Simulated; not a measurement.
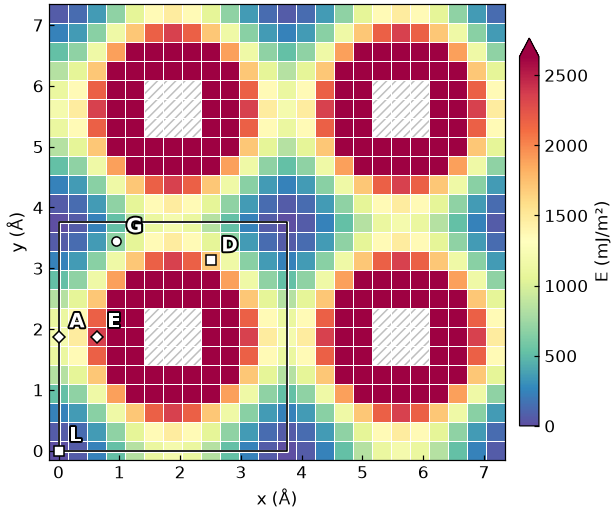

LaAg (Pm-3m, No. 221; 6 atoms in the cell). Gamma surface: rigid slide across a plane, one fault a cell; the plane is (1 0 0) of the conventional cell, and the faces at the cut hold La and Ag. Places are given modulo a cell vector. The map is drawn in real space over the plane of the slide. Nothing is relaxed (rigid halves, spacing across the cut fixed). The scan uses a 12 × 12 grid; 25 points were computed and 110 follow by symmetry. At 9 points there is no value (left out of the scan, as a rule where atoms come close). All energies are given in mJ/m² relative to the lowest grid point. These are results of an electronic-structure code, DFT PBEsol, scalar-relativistic, plane waves, PAW, not measurements. Settings: cutoff 420 eV, k-mesh 12×12×4 in the order of the run's cell vectors, gaussian smearing 0.15 eV, no spin polarisation.

In the figure: one coloured cell a grid point, the outline of one cell of the 2 × 2 shown, one colour for all values above the top of the scale, hatched blanks where no value was computed, lettered points.

Rank the lettered points by energy, lowest first.

L (0 mJ/m²), G (679 mJ/m²), A (1202 mJ/m²), D (1708 mJ/m²), E (2354 mJ/m²).

What kind of point is each of A, D, E, G, L: minimum, saddle, maximum or slope?

A: saddle point; D: on a slope; E: on a slope; G: on a slope; L: minimum. (In these two coordinates alone; a stationary point may lie a little off the grid point.)

Timing: the run behind this (6 atoms in its input) took 27 min of wall time on 4 threads of Intel Xeon. The command was `dft run input.yaml --threads 4 --pin off --max-ram 10240MiB --backend cpu --events-out ev --progress --plain --runs-dir out`. The host was shared, so the time is rough. The program was a development build.
